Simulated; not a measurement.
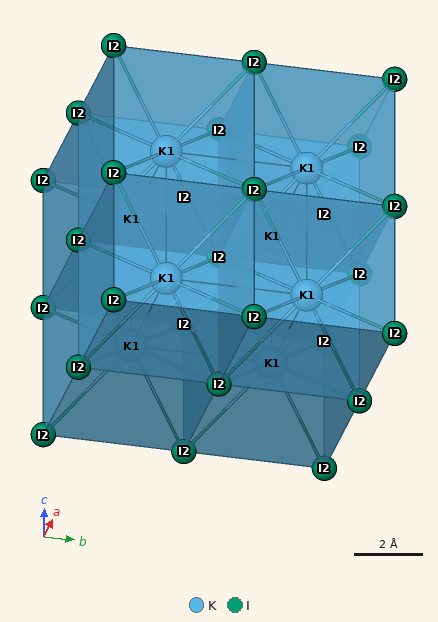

Fig. 1: The structure (polyhedral view of the cell of the calculation, seen at an oblique angle; polyhedra are completed across the faces of the cell; atoms are numbered from 1 in the order of the input).

## Mending a single-point calculation on KI

System: KI (Pm-3m, 2 atoms in the cell).
Method of the first run: DFT, r2SCAN, plane waves, PAW, no spin polarisation.

The structure was built on a prototype by a generator. Some settings of this run were made unusual or wrong on purpose. The geometry comes from this level: r2SCAN. Text and figures count atoms from 1; the logs count them from 0 in places.

### Input file, the first run
```yaml
crystal:
  lattice:
    - [4.2909401063, 0.0, 0.0]
    - [0.0, 4.2909401063, 0.0]
    - [0.0, 0.0, 4.2909401063]
  atoms:
    - { symbol: K, position: [0.0, 0.0, 0.0] }
    - { symbol: I, position: [0.5, 0.5, 0.5] }
kpoints:
  mp_grid: { grid: [1, 1, 8] }
hamiltonian:
  xc: r2scan
scf:
  occupations: { method: fixed }
  n_extra_bands: 4
output:
  forces: true
  stress: true
  eigenvalues: true
```

Launched with:
```bash
dft run input.yaml --threads 4 --pin off --max-ram 3686MiB --backend cpu --events-out ev --progress --plain --runs-dir out
```

Hardware: 4 threads of an x86-64 CPU, shared host.

### Output, shortened to warnings, some set-up lines, iterations and results (the first run)
```
Warning: crystal.symmetry: narrowed to the stabiliser of the k-point mesh — unitary ops 48 → 16; excluded 32 operations that carry a point of the 1×1×8 mesh (shift [0, 0, 0]) off the mesh (the run samples exactly the mesh kpoints.mp_grid names, as under crystal.symmetry.detect: false, and its converged state has the mesh's symmetry, not the crystal's; ε∞, the Born charges and the force constants …
Basis set: ecut = 500 eV, 2007 PW (Γ), exchange–correlation on 128×128×128 points (64 copies of the dense FFT grid, shifted against one another)
Symmetry: 16 space group operations
k-points: 5 of 8
Initial density: superposition of atomic densities (neutral atoms: chi_scale 0, normalization atom), corrected by the library's trained network
[...]
SCF iter   1: F=—  HF=-9071.437977 eV  |F-HF|=—  |Δ(HF+E_count)|=         —  Δρ=1.26e-2  dr2=1.75e-1  dr2_τ=3.22e-3  ethr=1.77e-3  ⟨swp⟩=4.8  Hψ=387  notcnv=0  defer=8
SCF iter   2: F=—  HF=-9071.488050 eV  |F-HF|=—  |Δ(HF+E_count)|=   5.01e-2  Δρ=7.00e-3  dr2=4.86e-2  dr2_τ=6.22e-4  ethr=6.74e-4  ⟨swp⟩=2.0  Hψ=136  notcnv=0  defer=9
SCF iter   3: F=—  HF=-9071.515524 eV  |F-HF|=—  |Δ(HF+E_count)|=   2.75e-2  Δρ=1.02e-3  dr2=1.08e-3  dr2_τ=4.65e-5  ethr=1.87e-4  ⟨swp⟩=3.0  Hψ=131  notcnv=0  defer=10
SCF iter   4: F=—  HF=-9071.517203 eV  |F-HF|=—  |Δ(HF+E_count)|=   1.68e-3  Δρ=3.12e-4  dr2=1.31e-4  dr2_τ=2.82e-6  ethr=4.17e-6  ⟨swp⟩=2.6  Hψ=148  notcnv=0  defer=10
SCF iter   5: F=—  HF=-9071.517345 eV  |F-HF|=—  |Δ(HF+E_count)|=   1.43e-4  Δρ=3.63e-5  dr2=1.00e-6  dr2_τ=1.60e-7  ethr=5.04e-7  ⟨swp⟩=2.0  Hψ=115  notcnv=0  defer=10
SCF iter   6: F=—  HF=-9071.517348 eV  |F-HF|=—  |Δ(HF+E_count)|=   2.62e-6  Δρ=1.12e-5  dr2=9.54e-8  dr2_τ=1.59e-8  ethr=3.85e-10  ⟨swp⟩=9.6  Hψ=563  notcnv=0
SCF iter   7: F=-9071.517348 eV  HF=-9071.517348 eV  |F-HF|=2.46e-9  |Δ(HF+E_count)|=   7.46e-8  Δρ=1.60e-6  dr2=3.23e-9  dr2_τ=6.14e-10  ethr=3.67e-10  ⟨swp⟩=3.4  Hψ=341  …
SCF 1 converged in 7 iterations: F = -9071.517348 eV  dr2 = 3.23e-9
SCF converged after 7 iterations
Free energy (F): -9071.517348 eV
Harris-Foulkes:  -9071.517348 eV  (|F-HF|=2.46e-9)
Internal energy: -9071.517348 eV  (E = F + TS)
E sigma→0 (E₀):  -9071.517348 eV
Fermi energy:    3.593449 eV
--- Per-component energies (eV) ---
  E_band       = -505.951215
  E_kinetic    = 447.352862
  E_local      = -2657.553034  (includes V_loc(G=0)·N_el)
  E_nonlocal   = -75.168418
  E_hartree    = 1273.006001
  E_xc         = -255.720474
  E_vxc        = -327.285743  (∫ρ·V_xc dr)
  E_paw        = -5630.091271  (= ΣΔE_a)
  E_vpaw       = -458.855659  (= ΣTr[D̂ρ^β])
  E_aug_tail   = -0.000029  (compensation charges beyond the density's cutoff)
  E_vtau       = 19.546932  (kinetic-family band-sum trace: ∫τ·v_τ [+ j·A + Jᵃ·Aᵃ] dr)
  E_ewald      = -2173.219853
  E_core_change = -0.123132  (= ΣΔE_core)
  E_smearing   = -0.000000  (= −TS)
  E_closure    = 0.000000  (closes the sum)
  Σ components = -9071.517348   (vs F -9071.517348, Δ=0.00e0)
--- Forces (eV/Å), atoms counted from 1 ---
  atom   1  K     -0.00000000    -0.00000000     0.00000000
  atom   2  I      0.00000000    -0.00000000     0.00000000
  max |Σ_I F_I| component: 3.02e-29 eV/Å
--- Stress (GPa, compression-positive) ---
       10.716829       0.000000       0.000000
        0.000000      10.716829       0.000000
        0.000000       0.000000       1.026889
  P = ⅓ Tr σ = 7.4868 GPa (74.868 kbar)
```

### What should be changed in this input?

Some settings of this run were drawn to be unusual or wrong. It converged; results that depend on the unusual settings are not reference values. The program warns: the k-point mesh lowers the symmetry that the run can use.

A run of the same system that converges differs from this input as follows (lines with − go, lines with + come):
```diff
-  mp_grid: { grid: [1, 1, 8] }
+  mp_grid: { grid: [4, 4, 4] }
```

### Output, shortened to warnings, some set-up lines, iterations and results (the second run)
```
Basis set: ecut = 500 eV, 2007 PW (Γ), exchange–correlation on 128×128×128 points (64 copies of the dense FFT grid, shifted against one another)
Symmetry: 48 space group operations
k-points: 10 of 64
Initial density: superposition of atomic densities (neutral atoms: chi_scale 0, normalization atom), corrected by the library's trained network
[...]
SCF iter   1: F=—  HF=-9073.782983 eV  |F-HF|=—  |Δ(HF+E_count)|=         —  Δρ=2.65e-3  dr2=3.33e-3  dr2_τ=6.30e-4  ethr=1.77e-3  ⟨swp⟩=5.0  Hψ=790  notcnv=0  defer=16
SCF iter   2: F=—  HF=-9073.794514 eV  |F-HF|=—  |Δ(HF+E_count)|=   1.15e-2  Δρ=1.22e-3  dr2=7.03e-4  dr2_τ=4.06e-5  ethr=1.28e-5  ⟨swp⟩=3.8  Hψ=413  notcnv=0  defer=16
SCF iter   3: F=—  HF=-9073.794599 eV  |F-HF|=—  |Δ(HF+E_count)|=   8.45e-5  Δρ=2.10e-4  dr2=3.88e-5  dr2_τ=3.92e-6  ethr=2.70e-6  ⟨swp⟩=2.3  Hψ=327  notcnv=0  defer=16
SCF iter   4: F=—  HF=-9073.794617 eV  |F-HF|=—  |Δ(HF+E_count)|=   1.87e-5  Δρ=1.17e-4  dr2=1.34e-5  dr2_τ=1.09e-6  ethr=1.49e-7  ⟨swp⟩=2.1  Hψ=326  notcnv=0  defer=16
SCF iter   5: F=—  HF=-9073.794611 eV  |F-HF|=—  |Δ(HF+E_count)|=   6.67e-6  Δρ=3.24e-5  dr2=1.03e-6  dr2_τ=4.26e-8  ethr=5.15e-8  ⟨swp⟩=2.0  Hψ=300  notcnv=0  defer=16
SCF iter   6: F=-9073.794610 eV  HF=-9073.794610 eV  |F-HF|=2.31e-8  |Δ(HF+E_count)|=   1.54e-7  Δρ=6.72e-6  dr2=3.58e-8  dr2_τ=1.94e-9  ethr=3.85e-10  ⟨swp⟩=8.8  Hψ=1213  …
SCF 1 converged in 6 iterations: F = -9073.794610 eV  dr2 = 3.58e-8
SCF converged after 6 iterations
Free energy (F): -9073.794610 eV
Harris-Foulkes:  -9073.794610 eV  (|F-HF|=2.31e-8)
Internal energy: -9073.794610 eV  (E = F + TS)
E sigma→0 (E₀):  -9073.794610 eV
Fermi energy:    3.575741 eV
--- Per-component energies (eV) ---
  E_band       = -517.436223
  E_kinetic    = 442.717816
  E_local      = -2644.710210  (includes V_loc(G=0)·N_el)
  E_nonlocal   = -77.512836
  E_hartree    = 1261.606095
  E_xc         = -255.198313
  E_vxc        = -326.474013  (∫ρ·V_xc dr)
  E_paw        = -5627.354148  (= ΣΔE_a)
  E_vpaw       = -454.099790  (= ΣTr[D̂ρ^β])
  E_aug_tail   = -0.000029  (compensation charges beyond the density's cutoff)
  E_vtau       = 19.440793  (kinetic-family band-sum trace: ∫τ·v_τ [+ j·A + Jᵃ·Aᵃ] dr)
  E_ewald      = -2173.219853
  E_core_change = -0.123132  (= ΣΔE_core)
  E_smearing   = -0.000000  (= −TS)
  E_closure    = -0.000000  (closes the sum)
  Σ components = -9073.794610   (vs F -9073.794610, Δ=0.00e0)
--- Forces (eV/Å), atoms counted from 1 ---
  atom   1  K     -0.00000000     0.00000000    -0.00000000
  atom   2  I      0.00000000    -0.00000000     0.00000000
  max |Σ_I F_I| component: 1.16e-29 eV/Å
--- Stress (GPa, compression-positive) ---
        0.072114       0.000000       0.000000
        0.000000       0.072114       0.000000
        0.000000       0.000000       0.072114
  P = ⅓ Tr σ = 0.0721 GPa (0.721 kbar)
```

### The two runs side by side

| quantity | the first run | the second run |
| --- | --- | --- |
| outcome | converged | converged |
| free energy per atom (eV) | −4535.7587 | −4536.8973 |
| gap on the mesh (eV) | 4.17 | 4.04 |
| pressure (GPa) | 7.49 | 0.07 |
| largest force (eV/Å) | 0.000 | 0.000 |
| SCF iterations | 7 | 6 |
| irreducible k-points | 5 | 10 |
| plane waves at Γ | 2007 | 2007 |
| wall time (shared host) | 0.62 s | 0.66 s |

The free energy of the second run is 1138.6 meV per atom lower, which measures how much it depends on this numerical setting. The gap on the mesh goes from 4.17 to 4.04 eV. The pressure goes from 7.49 to 0.07 GPa. The SCF takes 6 iterations against 7. The irreducible k-points go from 5 to 10.
